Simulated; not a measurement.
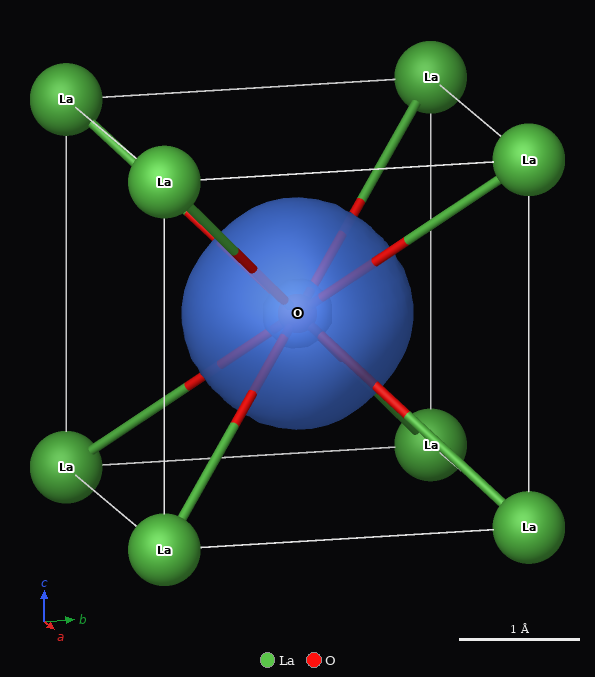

LaO. Isosurface of the ELF at 0.6 (blue), seen slightly off an axis. Core shells and regions of very low density are left out. Sticks mark near contacts.

Space group Pm-3m; started from the CsCl prototype, which need not be the ambient phase.

Level of theory: DFT PBE, spin-orbit coupling, plane waves, PAW.

> What do the ELF domains correspond to?

At this value the surface marks out one region wrapped around O (its valence shell), counted in one cell of 2 atoms. Regions shared between cells count once.

Values along the shortest contacts:
La–O (2.74 Å): the ELF is about 0.10 at the midpoint; no localised pair shows between them.

The PBE single point with spin-orbit coupling behind this (2 atoms in its input) needed 9.8 s of wall time on 2 threads of Arm Neoverse V2, with a peak memory of 0.49 GiB. The host was shared, and the program was a development build.
